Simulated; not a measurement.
**Geometry relaxation of TaN (part 2 of 2)**

Continued. System: TaN (2 atoms in the cell). Method: DFT, PBE, PAW with the program's default frozen-core files, scalar-relativistic, no spin polarisation; cutoff 420 eV, 17×17×17 k-mesh, Fermi–Dirac smearing of 0.05 eV. The structure was built on a prototype by a generator; it need not be a known phase. Its volume is 0.78 times that of the source entry. It belongs to a series of runs on one base structure; here: rocksalt relaxed under pressure, PAW files.

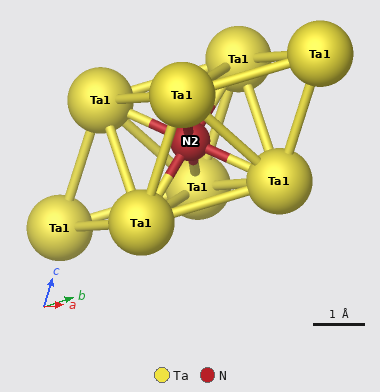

Figure 1. The geometry at step 3 of the log (ball-and-stick view of the cell of the calculation, seen at an oblique angle; atoms are numbered from 1 in the order of the input).

```
basis re-selected at this cell: Δ(F+E_penalty+E_count) = -7.569e-5 eV, ΔP = +0.008 GPa vs the last step (what re-selecting the basis moved, of the pressure what is left beyond the Pulay correction that the steps carried, after the strain that the cell walked since its last selection, with what the two solves' SCF thresholds leave and, on support functions, any second-order correction that the steps lacked; it is no measure of the basis error at this ecutwfc). This SCF's stress stands 6.87e-3 GPa from its target on what of the cell is left free (relax.cell.stress_tol is 7.00e-2 GPa) and its largest allowed force component is 5.00e-30 eV/Å (relax.f_tol is 5.00e-3 eV/Å): within both
SCF converged after 7 iterations
Free energy (F): -10316.271931 eV
Harris-Foulkes:  -10316.271931 eV  (|F-HF|=3.64e-12)
Internal energy: -10316.267777 eV  (E = F + TS)
E sigma→0 (E₀):  -10316.269854 eV
Entropy (-TS):   -0.004153 eV (-2.077 meV/atom)
Fermi energy:    27.652010 eV
--- Per-component energies (eV) ---
  E_band       = 53.713735
  E_kinetic    = 522.845369
  E_local      = -423.356215  (includes V_loc(G=0)·N_el)
  E_nonlocal   = 64.814835
  E_hartree    = 158.471086
  E_xc         = -286.096547
  E_vxc        = -290.549665  (∫ρ·V_xc dr)
  E_paw        = -8527.931510  (= ΣΔE_a)
  E_vpaw       = -136.982929  (= ΣTr[D̂ρ^β])
  E_aug_tail   = 0.000167  (compensation charges beyond the density's cutoff)
  E_ewald      = -1825.014963
  E_smearing   = -0.004153  (= −TS)
  E_closure    = 0.000000  (closes the sum)
  Σ components = -10316.271931   (vs F -10316.271931, Δ=0.00e0)
--- Forces (eV/Å), atoms counted from 1 ---
  atom   1  Ta    -0.00000000     0.00000000     0.00000000
  atom   2  N      0.00000000     0.00000000    -0.00000000
  max |Σ_I F_I| component: 6.84e-30 eV/Å
--- Stress (GPa, compression-positive) ---
      140.006871      -0.000000      -0.000000
       -0.000000     140.006871      -0.000000
       -0.000000      -0.000000     140.006871
  P = ⅓ Tr σ = 140.0069 GPa (1400.069 kbar)
--- Band table (eV; the first three rows and the last of 165) ---
  k-point 0: bands = ["-41.4609", "-7.5579", "-7.5579", "-7.5579", "6.9579", "23.2271", "23.2271", "23.2271", "24.8485", "24.8485", "24.8485", "27.8382", "27.8382", "31.4888", "36.8545", "56.8201", "56.8201"]
  k-point 1: bands = ["-41.4552", "-7.6364", "-7.5636", "-7.5636", "7.0938", "22.6620", "22.7947", "22.7947", "25.0453", "25.0453", "25.1665", "28.3224", "28.3224", "31.7295", "37.2015", "55.0436", "55.8986"]
  k-point 2: bands = ["-41.4387", "-7.8551", "-7.5797", "-7.5797", "7.4824", "21.5517", "21.9155", "21.9155", "25.4873", "25.4873", "25.6393", "29.4948", "29.4948", "32.3729", "38.1844", "52.5786", "53.9964"]
  k-point 164: bands = ["-41.2324", "-8.7845", "-8.6649", "-8.2586", "9.3100", "18.6652", "20.1005", "20.1555", "27.0250", "27.8789", "32.7585", "33.9762", "34.5556", "41.0999", "41.9938", "42.7420", "46.9852"]
--- Relaxed structure (3 steps of the walk, 3 accepted, 1 SCFs on fresh bases) ---
  F+E_penalty+E_count = -10316.27193080 eV   max|allowed force component| = 4.996e-30 eV/Å   (the final SCF, on the basis selected at the relaxed cell)
  cell:  # Å, volume = 16.8285 Å³
    - [-2.3247634900086133e-34, 2.0339401862440813, 2.0339401862440813]
    - [2.0339401862440813, -8.94874713277288e-34, 2.0339401862440813]
    - [2.0339401862440813, 2.0339401862440813, -9.171669659212063e-34]
  atoms:
    - { symbol: Ta, position: [-4.045737525638418e-35, 3.848384475607166e-35, 1.677500925264494e-35] }
    - { symbol: N, position: [0.5, 0.5, 0.5] }
```

## File rho_z.tsv
```
# z_ang	rho[e/angstrom^3]
# format = dft-planar-average/11
# lattice	-0.000000000	2.033940186	2.033940186
# lattice	2.033940186	-0.000000000	2.033940186
# lattice	2.033940186	2.033940186	-0.000000000
# sites	2
# site	73	0.000000000	-0.000000000	-0.000000000
# site	7	2.033940186	2.033940186	2.033940186
0.000000	1.367811e0
0.143821	1.353981e0
0.287643	1.305612e0
0.431464	1.214038e0
0.575285	1.090468e0
0.719106	9.709473e-1
0.862928	8.955325e-1
1.006749	8.791083e-1
1.150570	9.018994e-1
1.294392	9.300070e-1
1.438213	9.413284e-1
1.582034	9.300070e-1
1.725855	9.018994e-1
1.869677	8.791083e-1
2.013498	8.955325e-1
2.157319	9.709473e-1
2.301141	1.090468e0
2.444962	1.214038e0
2.588783	1.305612e0
2.732605	1.353981e0
```

## File v_z.tsv
```
# z_ang	v_es[eV]	v_tot[eV]
# format = dft-planar-average/11
# xc	pbe
# density_cutoff_ev	1680
# datasets	Ta=:simpson_from_first_knot:soft	N=:simpson_from_first_knot:soft
# lattice	-0.000000000	2.033940186	2.033940186
# lattice	2.033940186	-0.000000000	2.033940186
# lattice	2.033940186	2.033940186	-0.000000000
# sites	2
# site	73	0.000000000	-0.000000000	-0.000000000
# site	7	2.033940186	2.033940186	2.033940186
0.000000	3.786404e0	-1.228985e1
0.143821	4.327247e0	-1.167939e1
0.287643	5.833939e0	-9.967356e0
0.431464	8.042720e0	-7.445478e0
0.575285	1.034792e1	-4.776286e0
0.719106	1.204090e1	-2.723284e0
0.862928	1.293064e1	-1.521130e0
1.006749	1.320454e1	-1.024037e0
1.150570	1.316245e1	-9.520376e-1
1.294392	1.304077e1	-1.042195e0
1.438213	1.297871e1	-1.102654e0
1.582034	1.304077e1	-1.042195e0
1.725855	1.316245e1	-9.520376e-1
1.869677	1.320454e1	-1.024037e0
2.013498	1.293064e1	-1.521130e0
2.157319	1.204090e1	-2.723284e0
2.301141	1.034792e1	-4.776286e0
2.444962	8.042720e0	-7.445478e0
2.588783	5.833939e0	-9.967356e0
2.732605	4.327247e0	-1.167939e1
```

## Trajectory as extended XYZ (Å, eV, eV/Å), 4 frames, from step=1 to step=4
```
2
Lattice="0.0000 2.0331 2.0331 2.0331 0.0000 2.0331 2.0331 2.0331 0.0000" Properties=species:S:1:pos:R:3:forces:R:3 step=1 energy=-10316.25331 pressure_GPa=141.11
Ta    0.0000    0.0000    0.0000    0.0000   0.0000   0.0000
N     2.0331    2.0331    2.0331    0.0000   0.0000   0.0000
2
Lattice="0.0000 2.0345 2.0345 2.0345 0.0000 2.0345 2.0345 2.0345 0.0000" Properties=species:S:1:pos:R:3:forces:R:3 step=2 energy=-10316.28346 pressure_GPa=139.30
Ta    0.0000    0.0000    0.0000    0.0000   0.0000   0.0000
N     2.0345    2.0345    2.0345    0.0000   0.0000   0.0000
2
Lattice="0.0000 2.0339 2.0339 2.0339 0.0000 2.0339 2.0339 2.0339 0.0000" Properties=species:S:1:pos:R:3:forces:R:3 step=3 energy=-10316.27186 pressure_GPa=140.00
Ta    0.0000    0.0000    0.0000    0.0000   0.0000   0.0000
N     2.0339    2.0339    2.0339    0.0000   0.0000   0.0000
2
Lattice="0.0000 2.0339 2.0339 2.0339 0.0000 2.0339 2.0339 2.0339 0.0000" Properties=species:S:1:pos:R:3:forces:R:3 step=4 energy=-10316.27193 pressure_GPa=140.01
Ta    0.0000    0.0000    0.0000    0.0000   0.0000   0.0000
N     2.0339    2.0339    2.0339    0.0000   0.0000   0.0000
```

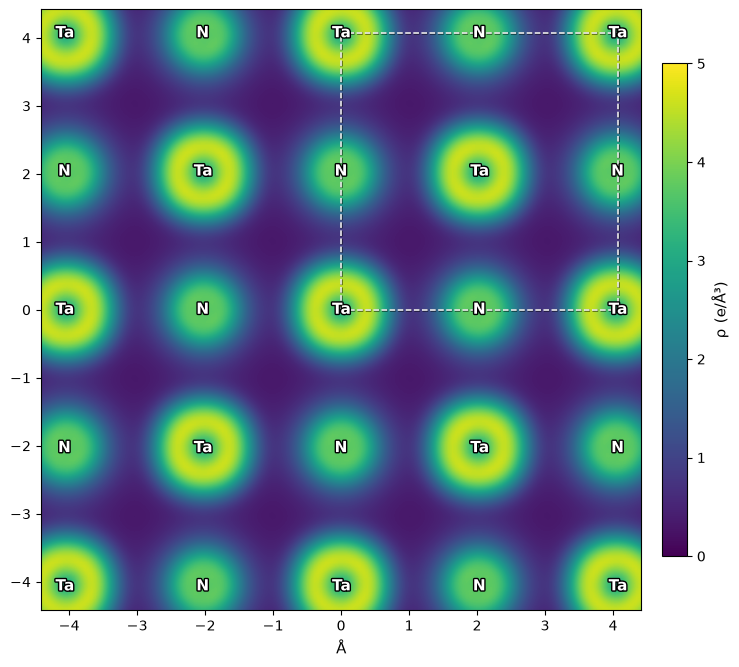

Figure 2. Valence pseudo-density on the (100) plane of the conventional cell. Atoms in the plane: Ta and N. Ta–N (2.03 Å): ρ at the midpoint is about 0.79 e/Å³. Ta–Ta (2.88 Å): ρ is about 0.33 e/Å³ halfway. Away from the nuclei the density in this plane falls to 0.33 e/Å³ at its lowest. The plotted fields are those of the smooth pseudo-waves, so they aren't physical inside the PAW spheres.

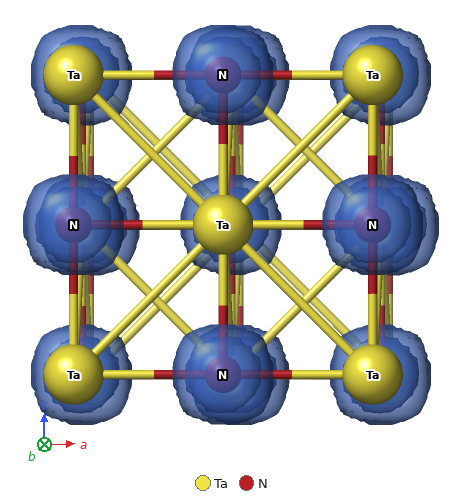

Figure 3. Isosurface of the electron localisation function at 0.75 (blue), seen at an oblique angle. Only the valence region is drawn (cores and ρ < 0.01 e/Å³ removed). Sticks mark near contacts. The outline is the cell set on symmetry axes. Values along some short contacts: Ta–N (2.03 Å): the ELF peaks at about 0.80 in the valence shell of N, 0.6 Å from its nucleus, and drops to about 0.15 between the two atoms (no shared pair; the contact is polar). Ta–Ta (2.88 Å): the ELF is about 0.20 at the midpoint; no shared electron pair.

The run was set up as follows.

## The input
```yaml
crystal:
  lattice:
    - [0.0, 2.0330843887, 2.0330843887]
    - [2.0330843887, 0.0, 2.0330843887]
    - [2.0330843887, 2.0330843887, 0.0]
  atoms:
    - { symbol: Ta, position: [0.0, 0.0, 0.0] }
    - { symbol: "N", position: [0.5, 0.5, 0.5] }
kpoints:
  mp_grid: { grid: [17, 17, 17] }
scf:
  occupations: { method: fermi_dirac, width: 0.05 }
hamiltonian:
  xc: pbe
  pseudopotentials: { kind: paw }
output:
  forces: true
  stress: true
  eigenvalues: true
  write_density: true
  write_potential: true
  elf: true
  volumetric_format: npy
relax:
  f_tol: 0.005
  max_steps: 40
  cell: { p_target: 140.0, stress_tol: 0.07 }
```

Run as:
```bash
dft run input.yaml --threads 1 --pin off --max-ram 3584MiB --backend cpu --events-out ev --progress --plain --runs-dir out
```

## Key numbers

| quantity | value |
| --- | --- |
| outcome | converged |
| space group (tolerance 0.01 Å) | Fm-3m (225) |
| electrons treated | 18 |
| free energy | −10316.2719 eV |
| Fermi energy | 27.652 eV |
| pressure | 140.01 GPa |
| final volume | 16.83 Å³ |
| largest force (length of the vector) at the end | under 0.001 eV/Å |
| final cell | a = 2.876 Å, b = 2.876 Å, c = 2.876 Å, α = 60.00°, β = 60.00°, γ = 60.00° |
| hardware | 1 thread of Intel Xeon @ 2.50GHz (Skylake/Cascade Lake), 64 GiB of memory available, shared host |
| wall time | 15 s |
| peak memory | 0.41 GiB |

## Notes

Spin–orbit coupling is left out, which matters for Ta. The cell was relaxed to the target pressure of the input; what is minimised is then the enthalpy E + pV.
